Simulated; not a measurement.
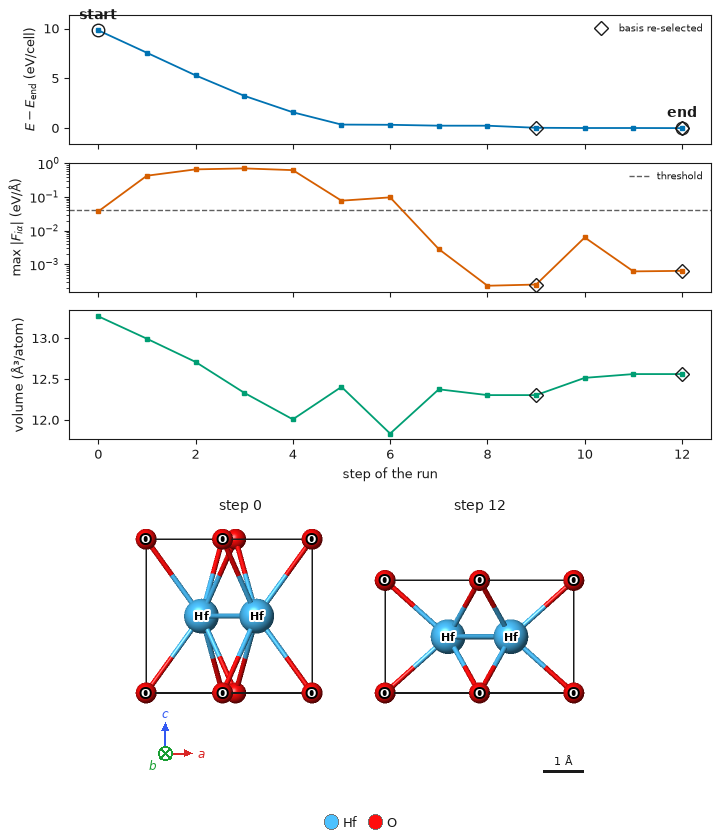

First and last geometry of a relaxation of a crystal of HfO₂ (a generated structure, set up in P-62m) (coarse preliminary run), with the history of the run. Style: ball-and-stick. Shown: the cell of the calculation, along the b axis.

The calculation used DFT PBE, scalar-relativistic, plane waves, PAW.

Input file:
```yaml
crystal:
  lattice:
    - [4.85674082, 0.0, 0.0]
    - [-2.42837041, 4.20606093, 0.0]
    - [0.0, 0.0, 3.89719354]
  atoms:
    - { symbol: Hf, position: [0.33333333, 0.66666667, 0.5] }
    - { symbol: Hf, position: [0.66666667, 0.33333333, 0.5] }
    - { symbol: O, position: [0.46051022, 0.0, 0.0] }
    - { symbol: O, position: [0.0, 0.46051022, 0.0] }
    - { symbol: O, position: [0.53948978, 0.53948978, 0.0] }
    - { symbol: O, position: [0.0, 0.0, 0.0] }
basis:
  ecutwfc: 420
kpoints:
  mp_grid: { grid: [6, 6, 4] }
hamiltonian:
  xc: pbe
scf:
  occupations: { method: gaussian, width: 0.1 }
  lower_state_search: "off"
output:
  forces: true
  stress: true
  eigenvalues: true
relax:
  adjacent_minimum: "off"
  f_tol: 0.04
  max_steps: 70
  cell: { stress_tol: 0.4 }
```

Launched with:
```bash
dft run input.yaml --threads 1 --pin off --max-ram 2560MiB --backend cpu --events-out ev --progress --plain --runs-dir out
```

> Read the history and describe the run.

It converged. The largest moves relative to the cell, 0.22 Å, are those of O3, O4 and O5. O4 goes along +b. Hf stays in place. The drawn cell changes as follows: a = b 4.857 → 5.523 Å (+13.7 %), c 3.897 → 2.853 Å (−26.8 %); the volume changes by −5.3 %. Near-neighbour distances that change, for instance: Hf1–Hf1 3.897 → 2.853 Å, Hf1–Hf2 2.804 → 3.189 Å, Hf1–O3 2.408 → 2.139 Å. Among the angles between lasting bonds that change: Hf1–O4–Hf2 71.2° → 96.4°, Hf1–O4–Hf1 108.0° → 83.6°, Hf1–O4–Hf2 170.9° → 180.0°. The space group (tolerance 0.01 Å) goes from P-62m (No. 189) to P6/mmm (No. 191). The energy falls by 9.819 eV per cell of the calculation in 10 accepted moves (12 points after the start). The largest force component goes from 0.037 to 0.00065 eV/Å. Pressure: −12.28 GPa at the start and 0.18 GPa at the end. The SCF was repeated twice at an unchanged geometry on a basis and grid sized afresh for the cell, which shifted the energy by 0.208 eV per cell of the calculation at most.

```json
{"step": "0", "E − E(0), meV/atom": "0.00", "largest force component, eV/Å": "0.0374", "pressure, GPa": "-12.28", "volume, Å³/atom": "13.268", "note": ""}
{"step": "1", "E − E(0), meV/atom": "-375.47", "largest force component, eV/Å": "0.4299", "pressure, GPa": "-11.41", "volume, Å³/atom": "12.994", "note": ""}
{"step": "2", "E − E(0), meV/atom": "-753.45", "largest force component, eV/Å": "0.6627", "pressure, GPa": "-9.56", "volume, Å³/atom": "12.710", "note": ""}
{"step": "3", "E − E(0), meV/atom": "-1095.93", "largest force component, eV/Å": "0.7086", "pressure, GPa": "-5.19", "volume, Å³/atom": "12.332", "note": ""}
{"step": "4", "E − E(0), meV/atom": "-1371.78", "largest force component, eV/Å": "0.6292", "pressure, GPa": "0.82", "volume, Å³/atom": "12.007", "note": ""}
{"step": "5", "E − E(0), meV/atom": "-1577.71", "largest force component, eV/Å": "0.0781", "pressure, GPa": "-3.03", "volume, Å³/atom": "12.405", "note": ""}
{"step": "6", "E − E(0), meV/atom": "-1581.23", "largest force component, eV/Å": "0.0980", "pressure, GPa": "10.34", "volume, Å³/atom": "11.833", "note": ""}
{"step": "7", "E − E(0), meV/atom": "-1595.95", "largest force component, eV/Å": "0.0029", "pressure, GPa": "-1.18", "volume, Å³/atom": "12.375", "note": ""}
{"step": "8", "E − E(0), meV/atom": "-1596.50", "largest force component, eV/Å": "0.0002", "pressure, GPa": "0.09", "volume, Å³/atom": "12.304", "note": ""}
{"step": "9", "E − E(0), meV/atom": "-1631.21", "largest force component, eV/Å": "0.0003", "pressure, GPa": "3.32", "volume, Å³/atom": "12.304", "note": "same geometry, new basis"}
{"step": "10", "E − E(0), meV/atom": "-1635.09", "largest force component, eV/Å": "0.0063", "pressure, GPa": "0.57", "volume, Å³/atom": "12.515", "note": ""}
{"step": "11", "E − E(0), meV/atom": "-1635.02", "largest force component, eV/Å": "0.0006", "pressure, GPa": "0.00", "volume, Å³/atom": "12.561", "note": ""}
{"step": "12", "E − E(0), meV/atom": "-1636.54", "largest force component, eV/Å": "0.0006", "pressure, GPa": "0.18", "volume, Å³/atom": "12.561", "note": "same geometry, new basis"}
```

Limits of the set-up: the k-point mesh may be coarse for a cell with partly filled bands.

Cost: the PBE cell relaxation behind this (6 atoms in its input) took 4.4 min on one thread of Intel Xeon at 2.5 GHz (Skylake/Cascade Lake), with a peak memory of 0.39 GiB. The host was shared, so the time is rough. The program was a development build.
